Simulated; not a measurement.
The compound is LuSb (space group P6_3/mmc, No. 194), taken as coordinates from a relaxation with DFT, r2SCAN, plane waves, PAW; the starting structure was generated, so it need not be a known form of this composition.

```
CELL_PARAMETERS angstrom
4.29349 0.00000 0.00000
-2.14675 3.71827 0.00000
0.00000 0.00000 7.21640
ATOMIC_POSITIONS crystal
Lu 0.00000 0.00000 0.00000
Lu 0.00000 0.00000 0.50000
Sb 0.33333 0.66667 0.25000
Sb 0.66667 0.33333 0.75000
```

Describe the stacking along c, with columns A (0, 0), B (1/3, 2/3), C (2/3, 1/3) of the hexagonal mesh.

Lu(A) – Sb(B) – Lu(A) – Sb(C) (four layers in 7.22 Å).

Sb layers alone: BC, the hexagonal close-packed type.

Lu: two octahedral sites (per hexagonal cell).

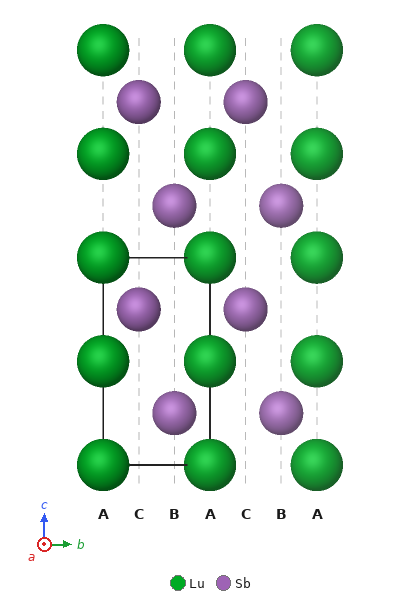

Projection along an edge of the hexagonal mesh, stacking direction c upwards. The dashed lines mark the three columns A (0, 0), B (1/3, 2/3) and C (2/3, 1/3). The sequence starts with the first layer at or above the cell's origin.

Time and hardware: the r2SCAN relaxation behind this (4 atoms in its input) took 62 s (wall time) on 2 threads of Arm Neoverse N1. The host was shared, so the time is rough. The program was a development build.
